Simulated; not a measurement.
## Electronic structure of CdSe in real space

Input file:

```
crystal:
  lattice:
    - [-2.1909921526, 2.1909921526, 3.0951885681]
    - [2.1909921526, -2.1909921526, 3.0951885681]
    - [2.1909921526, 2.1909921526, -3.0951885681]
  atoms:
    - { symbol: Cd, position: [0.0, 0.0, 0.0] }
    - { symbol: Se, position: [0.25, 0.75, 0.5] }
basis:
  ecutwfc: 500
kpoints:
  mp_grid: { grid: [12, 12, 12] }
  band_path:
    path:
      - [[0.0, 0.0, 0.0], [0.0, 0.0, 0.5], [0.25, 0.25, 0.25], [0.0, 0.5, 0.0], [0.0, 0.0, 0.0], [0.5, 0.5, -0.5], [0.3752701, 0.6247299, -0.3752701]]
      - [[-0.3752701, 0.3752701, 0.3752701], [0.0, 0.0, 0.0]]
      - [[0.0, 0.0, 0.5], [-0.2505402, 0.2505402, 0.5]]
      - [[0.5, 0.5, -0.2505402], [0.5, 0.5, -0.5]]
    npoints: 14
hamiltonian:
  xc: r2scan
scf:
  occupations: { method: gaussian, width: 0.02 }
  n_extra_bands: 6
output:
  forces: true
  stress: true
  eigenvalues: true
  populations: true
  dos: { projected: true, de: 0.02, nscf_kmesh: { grid: [18, 18, 18] } }
  bader: true
  write_density: true
  write_potential: true
  elf: true
  volumetric_format: npy
```

Run with:

```sh
dft run input.yaml --threads 1 --pin off --max-ram 2560MiB --backend cpu --events-out ev --progress --plain --runs-dir out
```

Below, planes, directions and counts refer to the conventional cell (a = 6.20 Å, b = 6.20 Å, c = 6.19 Å, α = 90.00°, β = 90.00°, γ = 90.00°).

Space group F-43m (the run itself found I-4m2); a structure generated by program, which may or may not match a known phase.

Level of theory: DFT r2SCAN, scalar-relativistic, plane waves, PAW.

Core electrons are frozen (PAW), and the valence fields are smoothed inside the atomic spheres.

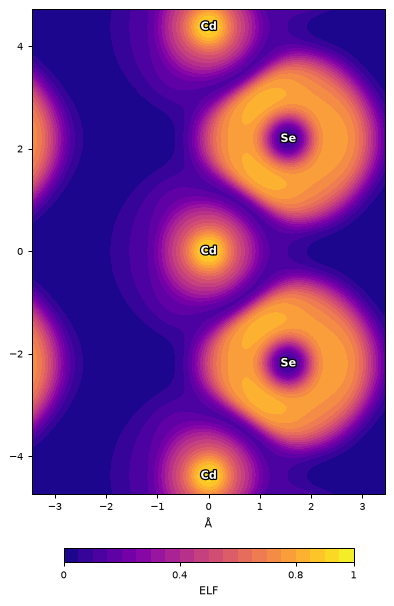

Figure 1. ELF on the (101) plane of the conventional cell.

Describe what can be read from this map.

Atoms in the plane: Cd and Se.
Cd–Se (2.68 Å): the ELF is about 0.40 at the midpoint and 0.15 at its lowest between the atoms.
The features right at Cd lie inside the PAW spheres, where the map follows smoothed inner orbitals and isn't to be read closely.

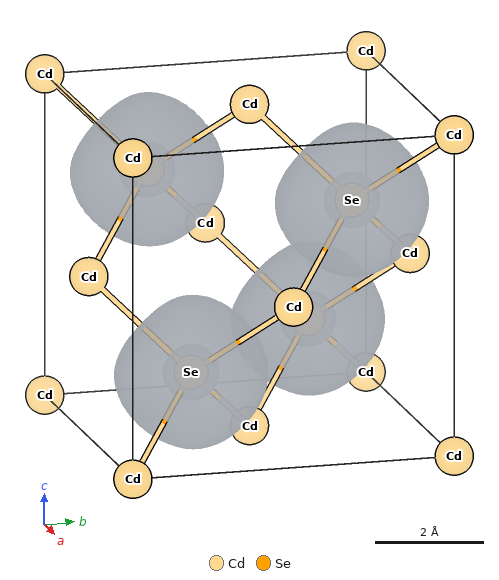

Figure 2. Isosurface of the ELF at 0.6 (grey), seen slightly off an axis. Core shells and regions of very low density are left out. Sticks mark near contacts.

Describe the localisation domains.

The ELF exceeds this value in four regions wrapped around Se (the valence shell of each), counted in one cell of 8 atoms. Any copies at cell faces, edges or corners count once.

Metal or insulator at this level of theory?

It is gapped, with a Kohn–Sham gap of 0.97 eV on the k-point mesh (the band edges may lie off the mesh, which would make the gap smaller).

Which way does charge flow, and how much by Bader's partition?

Electrons move from Cd towards Se. Bader charges: Cd +0.82 and Se −0.82 e.

The r2SCAN single point behind this (2 atoms in its input) took 2.4 min (wall time) on one thread of Arm Neoverse V2, with a peak memory of 0.82 GiB. The host was shared, so the time is rough. The program was a development build.
